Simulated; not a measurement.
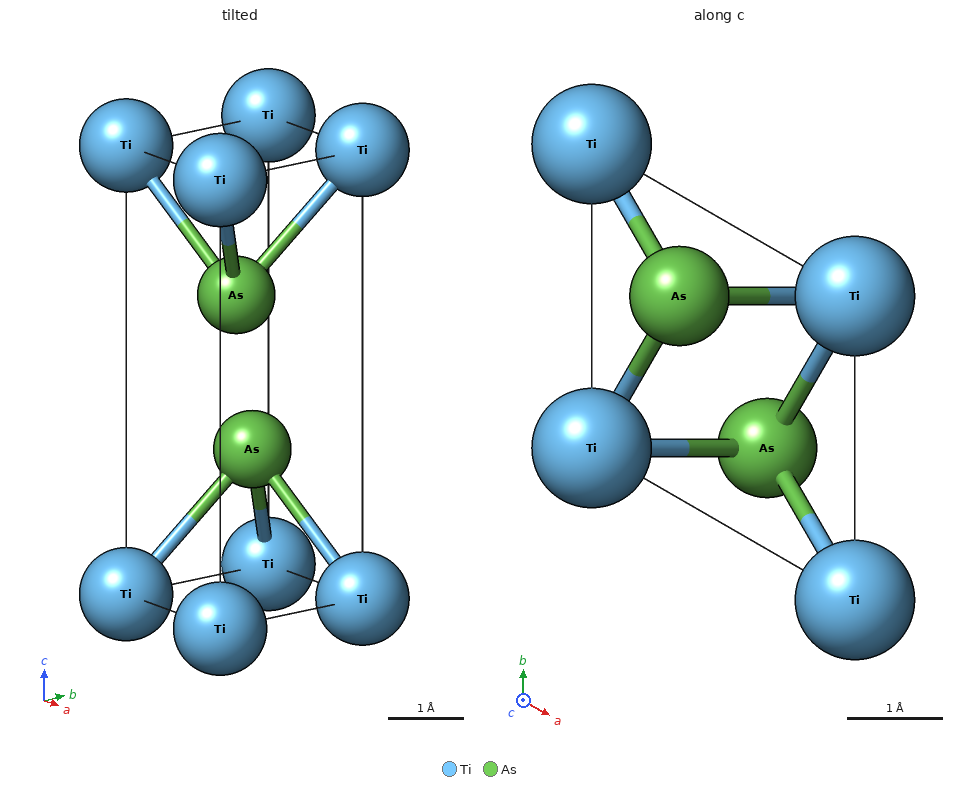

Ball-and-stick drawing of the structure, looking slightly off an axis and along the c axis. One conventional unit cell is framed, with atoms on its boundary repeated.

TiAs$_{2}$, space group P-3m1 (No. 164), a = 3.200 Å, b = 3.200 Å, c = 6.107 Å, α = 90.00°, β = 90.00°, γ = 120.00°. The structure comes from a structure type filled with these elements by a generator (whether the compound takes this form wasn't checked). Earlier steps of the study, as a rule a relaxation of our own, may have changed the cell and positions, so they can lie some per cent off the listed ones. It was run through an electronic-structure code as a DFT input.

This one geometry was computed with an electronic-structure code (DFT, plane waves, PAW) at four levels of theory: LDA, PBEsol, PBE with spin-orbit coupling and r2SCAN.

**Which level gives the highest pressure at this volume, and what does that say about its equilibrium volume?**

Highest: PBE with spin-orbit coupling (0.0 GPa), which points to the largest equilibrium volume. Lowest, with the smallest volume: LDA (-7.0 GPa). Levels within 0.5 GPa of each other can't be told apart.

**How does the band gap change with the level of theory?**

All levels give a metal.

**Collect the results in a table.**

| level | cutoff (eV) | k-mesh of the run's cell | gap (eV) | pressure (GPa) |
| --- | --- | --- | --- | --- |
| LDA | 420 | 12×12×6 | metal | -7.0 |
| PBEsol | 420 | 12×12×6 | metal | -4.5 |
| PBE with spin-orbit coupling | 420 | 12×12×6 | metal | 0.0 |
| r2SCAN | 500 | 12×12×6 | metal | -1.0 |

Gaps are taken on the k-mesh, the band path or extra points of each run.

Wall times with 3 atoms in the input: LDA single point, 4.6 s; PBEsol single point, 4.7 s; r2SCAN single point, 12 s; PBE single point with spin-orbit coupling, 44 s. They ran on 2 threads of Arm Neoverse V1. Launch command: `dft run input.yaml --threads 2 --pin off --max-ram 2662MiB --backend cpu --events-out ev --progress --plain --runs-dir out`. Each time covers all that its run computed. The hosts were shared, so the times are rough. The program was a development build.
